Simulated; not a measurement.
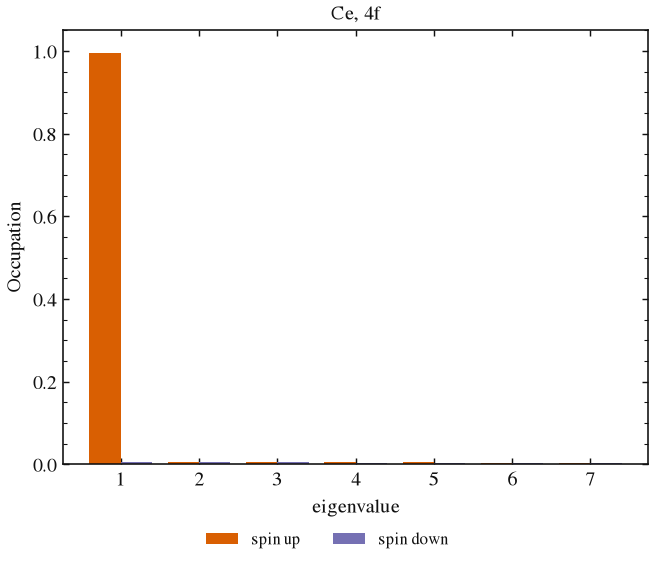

What does the plot show?

Eigenvalues of the local occupation matrix of the f shell (Löwdin-orthogonalised atomic projectors). System: CeAg, space group Cmmm, 2 atoms in the cell, CsCl type, strain e6 = −0.02, atoms carried along. DFT PBE+U, scalar-relativistic, plane waves, PAW, Ueff = 5 eV on Ce f, spin-polarised, 8×8×8 k mesh, 420 eV cutoff.

Counting eigenvalues over 0.6 as filled, Ce has 1 filled f state (f¹), 1 up and 0 down; the eigenvalues sum to 1.0.

The run may have settled in a state above the lowest, so this need not be the ground state. The occupations of the open shells lower the symmetry of the state.

Time and hardware: the PBE+U single point behind this (2 atoms in its input) took 23 s (wall time) on 2 threads of Arm Neoverse V2, with a peak memory of 0.71 GiB. The host was shared, so the time is rough. The program was a development build.
